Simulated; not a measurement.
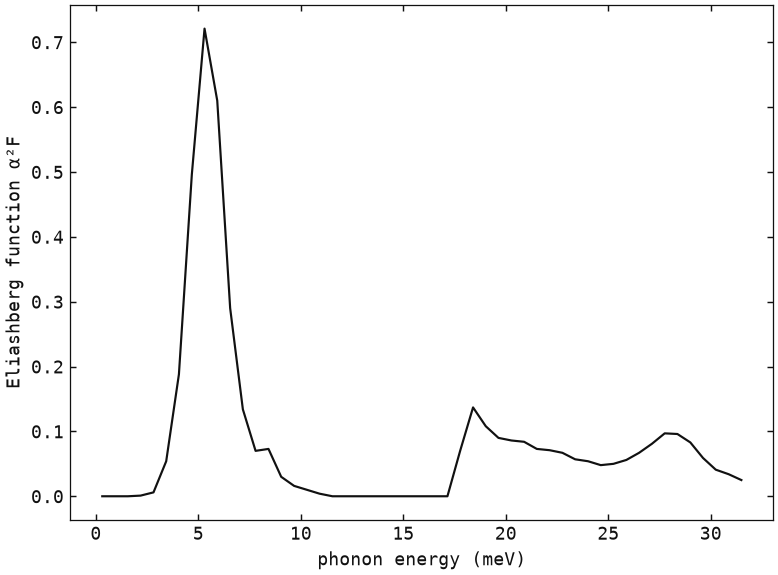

The picture above shows the Eliashberg function α²F against phonon energy.

Computed with an electronic-structure code: plane-wave density functional theory, PAW datasets, Methfessel-Paxton smearing 0.2 eV: Eliashberg function alpha2F from a displaced supercell, averaged over each step of the axis. Level: PBE, no spin polarisation.

### For which of these solids was it computed?
A. YTl, Pm-3m (No. 221), 27.6 Å³/atom
B. ScPt, Pm-3m (No. 221), 18.0 Å³/atom
C. CaTl, Pm-3m (No. 221), 29.7 Å³/atom

B, ScPt: Eliashberg function α²F from 0.000 to 0.721. The others give: CaTl, Eliashberg function α²F from 0.000 to 0.557; YTl, Eliashberg function α²F from 0.000 to 0.166.

For CaTl, limits of the calculation: no spin-orbit coupling, which matters for these elements; not converged in the fine mesh; small supercell, couplings not converged in it.

For ScPt, limits of the calculation: no spin-orbit coupling, which matters for these elements; not converged in the fine mesh; small supercell, couplings not converged in it.

For YTl, limits of the calculation: no spin-orbit coupling, which matters for these elements; not converged in the fine mesh; small supercell, couplings not converged in it.

Run times: 3 timed runs behind this (PBE phonon) needed 35 to 47 s of wall time each, on 8 threads of Arm Neoverse V2 or Intel Xeon at 2.7 GHz. Launch command: `dft run input.yaml --threads 8 --pin off --max-ram 15360MiB --backend cpu --events-out ev --progress --plain --runs-dir out`. The hosts were shared, and the program was a development build.
